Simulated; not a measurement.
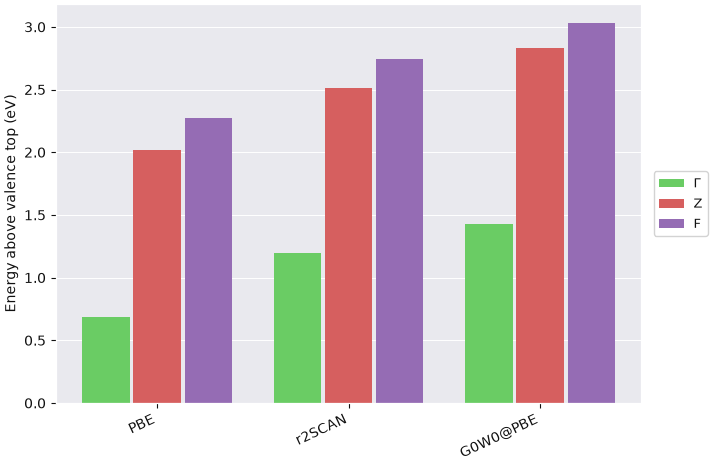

Lowest conduction level at each named k point, counted from the valence-band top at Γ, by several methods on one cell of ZnCdSe$_{2}$ (ordered alloy on zincblende lattice), space group R3m, 4 atoms in the primitive cell, relaxed with r2SCAN; a = 4.159 Å, c = 20.590 Å (hexagonal axes). All runs are without spin-orbit coupling and carry no moments. In reduced coordinates of the cell that was run, Z is (0.5, 0.5, 0.5) and F is (0.5, 0.5, 0).

Question: Does G0W0@PBE shift these levels rigidly from PBE?

Answer: The shifts are +0.74 eV at Γ, +0.81 eV at Z and +0.76 eV at F: a spread of 0.07 eV on a mean of 0.77 eV, so one shift describes them well.

Question: How do the methods rank at Γ?

Answer: From low to high: PBE 0.69, r2SCAN 1.20, G0W0@PBE 1.43 eV.

Question: Do the methods agree on which of these conduction levels is lowest?

Answer: Yes: all put it at Γ.

```csv
method,program,Γ (eV),Z (eV),F (eV)
PBE,unnamed code,0.69,2.02,2.27
r2SCAN,unnamed code,1.20,2.51,2.74
G0W0@PBE,unnamed code,1.43,2.83,3.03
```

Settings. PBE: built-in PAW set, 8×8×8 k mesh, 420 eV cutoff, Fermi-Dirac smearing of 0.02 eV. r2SCAN: built-in PAW set, 8×8×8 k mesh, 500 eV cutoff, fixed occupations. G0W0@PBE: PBE, built-in PAW set, 4×4×4 k mesh, 420 eV cutoff, fixed occupations, G0W0 with empty bands 306, screening cutoff 120 eV and frequency treatment contour deformation.

Spin-orbit coupling is left out, which matters for Se. The cell was built by a generator and needn't be a form met in nature. LDA, GGA and most meta-GGA functionals understate gaps. r2SCAN: the PAW data sets were made with another functional. G0W0@PBE: the k mesh is coarse, so the values aren't converged. G0W0@PBE: the filled d shell of Cd and Zn makes GW gaps converge slowly, so they lie under their value at the basis limit. G0W0@PBE: the GW screening of so narrow a gap isn't settled on this k mesh. The GW values are at finite bands, cutoffs and mesh, short of the basis limit.

Cost: 3 timed runs behind this (inputs of 4 atoms) took 17 s to 9.6 min of wall time each, on 2 threads of Arm Neoverse V2. Of these: PBE band structure, 17 s; r2SCAN single point, 31 s. Launch command: `dft run input.yaml --threads 2 --pin off --max-ram 2211MiB --backend cpu --events-out ev --progress --plain --runs-dir out`. Each time covers all that its run computed. The hosts were shared, and the program was a development build.
